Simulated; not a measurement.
System: GdIn, space group Pm-3m (No. 221) (cell built by us, not taken from a database).

The given structure:
```
Gd In
1.0
     3.69562    0.00000    0.00000
     0.00000    3.69562    0.00000
     0.00000    0.00000    3.69562
Gd In
1 1
Direct
  0.00000 0.00000 0.00000
  0.50000 0.50000 0.50000
```

Computed with an electronic-structure code: plane-wave density functional theory, PAW datasets, Gaussian smearing 0.05 eV: equation of state, the given zero-pressure cell scaled in volume with shape and atoms relaxed (as far as symmetry leaves them free). Level: LDA+U, collinear spin. Hubbard U_eff: Gd 6 eV. The state reached is ferromagnetic.

exact exchange fraction 0; fraction rule fixed; exchange screening 0 1/Å; wave cutoff 420 eV; k mesh 8×8×8.

V(given) is 25.24 Å³/atom.

Predict the energy above the given cell and pressure against V/V(given). The V/V(given) takes the values 0.96, 0.98, 1.00, 1.02, 1.04.

The energy above the given cell is 9.31 meV/atom at V/V(given) 0.96 and 8.01 meV/atom at 1.04; the lowest computed point is at V/V(given) 1.00 (0.00 meV/atom), and no other minimum shows among the points. The pressure falls from 3.07 GPa at V/V(given) 0.96 to −2.42 GPa at 1.04, and changes sign near 1.00. The bulk modulus is 68.4 GPa. The bulk modulus pressure slope is 4.77.

```csv
V/V(given),energy above the given cell (meV/atom),pressure (GPa)
0.96,9.31,3.07
0.98,2.25,1.46
1.00,0.00,0.01
1.02,2.10,-1.29
1.04,8.01,-2.42
```

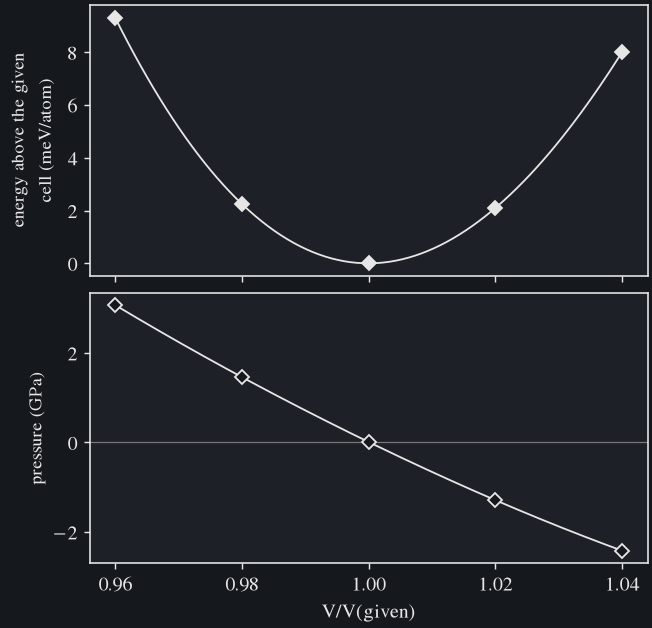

Keep in mind: filled bands differ between k-points; no spin-orbit coupling, which matters for these elements; state of the open shells carried from another run.

Cost: 5 of the runs behind this (LDA+U single point; inputs of 2 atoms) needed 5.9 to 7.6 s of wall time each (median 6.1 s), on 4 threads of Intel Xeon Platinum 8259CL (Skylake/Cascade Lake). Launch command: `dft run input.yaml --threads 4 --pin off --max-ram 6144MiB --backend cpu --events-out ev --progress --plain --runs-dir out`. The hosts were shared with other jobs. The program was a development build.
